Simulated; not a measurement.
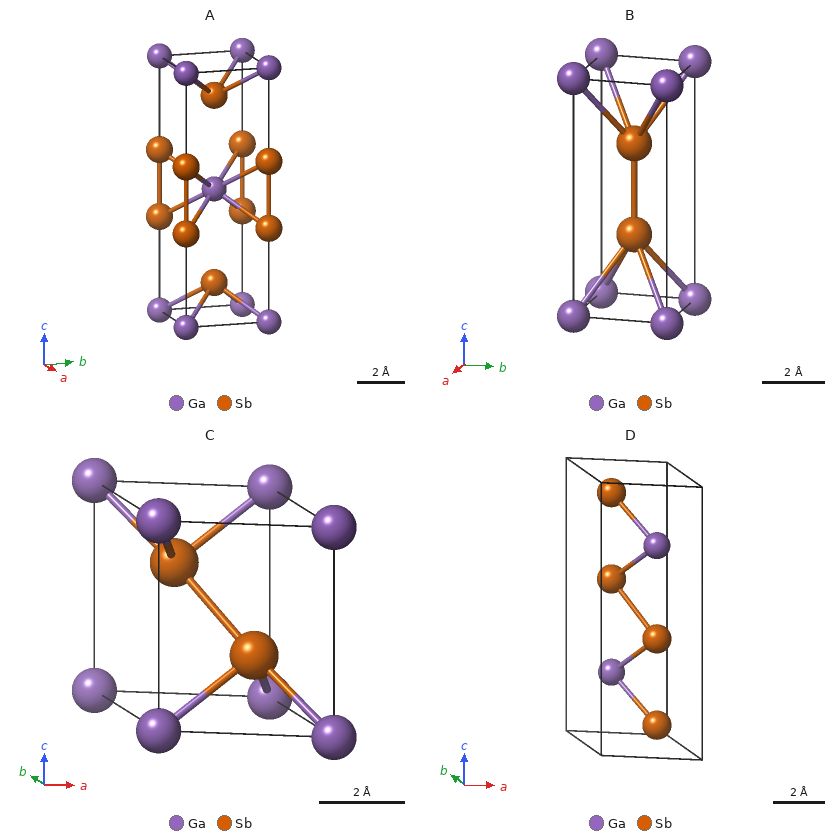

Four structures of GaSb$_{2}$, each relaxed to rest (conventional cells in solid outline, small ones repeated, each panel with its own scale). Method: DFT PBE, scalar-relativistic, plane waves, PAW, without spin polarisation.

What are the structures shown?

Answer. A: 6 atoms a cell on a body-centred tetragonal lattice, I4/mmm; B: 3 atoms a cell on a primitive tetragonal lattice, P4/mmm; C: 3 atoms a cell on a primitive hexagonal lattice, P-3m1; D: 6 atoms a cell on a primitive hexagonal lattice, P6_3/mmc.

Which of these is lowest in energy, and how far above it do the others lie?

Answer. C, then B (+61 meV/atom), D (+81 meV/atom) and A (+99 meV/atom), energies at zero smearing.

Collect the results in a table.

Answer.
| panel | structure | E − E(lowest) (meV/atom) | volume (Å³/atom) | gap (eV) |
| --- | --- | --- | --- | --- |
| C | P-3m1 | 0 | 26.3 | metal |
| B | P4/mmm | 61 | 26.7 | metal |
| D | P6_3/mmc | 81 | 26.9 | metal |
| A | I4/mmm | 99 | 25.9 | metal |

Some of these may be structure types tried for this composition rather than known phases, and the most stable form need not be among them. Gaps are taken on the k-mesh, the band path or extra points of each run.

Wall time of the runs: PBE single point (3 atoms), 32 s; PBE cell relaxation (3 runs, 3 to 6 atoms), 37 s to 5.4 min each. They ran on one thread of various AMD EPYC and Intel Xeon processors. Each time covers all that its run computed. The hosts were shared, so the times are rough. The program was a development build.
